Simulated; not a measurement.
Pd (Im-3m, No. 229): the end point of a relaxation with DFT, PBE, plane waves (420 eV) with PAW, scalar-relativistic; the starting structure was generated, so it need not be a known form of this composition.

```cif
data_structure
_symmetry_space_group_name_H-M 'Im-3m'
_symmetry_Int_Tables_number 229
_cell_length_a 3.1374
_cell_length_b 3.1374
_cell_length_c 3.1374
_cell_angle_alpha 90.000
_cell_angle_beta 90.000
_cell_angle_gamma 90.000
_cell_volume 30.88
loop_
_atom_site_label
_atom_site_type_symbol
_atom_site_symmetry_multiplicity
_atom_site_Wyckoff_symbol
_atom_site_fract_x
_atom_site_fract_y
_atom_site_fract_z
_atom_site_occupancy
Pd1 Pd 2 a 0.00000 0.00000 0.00000 1
```

Q: What will an iDPC-like image along [001] show? Simulated as the projected potential of neutral atoms (B = 0.5 Å²) blurred by a 0.91 Å probe, the thin-sample limit of integrated differential phase contrast. The display is stretched by a gamma of 0.8; percentages refer to the linear signal. Shot noise and the speckle of an amorphous layer were added.

A: The columns repeat on a square net with a repeat of 2.22 Å (plane group p4mm). All columns are alike (Pd). The shortest distance between visible columns is 2.22 Å in projection. Along the beam the structure repeats every 3.14 Å (by the cell; the image doesn't show it).

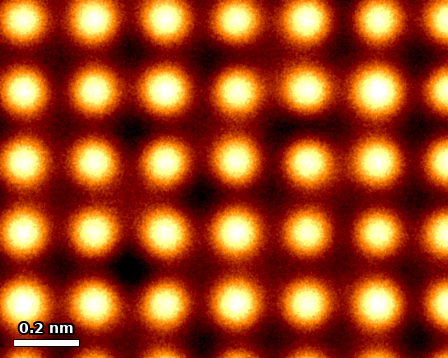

The simulated image.

Time and hardware: the PBE relaxation behind this (2 atoms in its input) took 21 s of wall time on one thread of Intel Xeon Platinum 8259CL (Skylake/Cascade Lake). Launch command: `dft run input.yaml --threads 1 --pin off --max-ram 3584MiB --backend cpu --events-out ev --progress --plain --runs-dir out`. The host was shared, and the program was a development build.
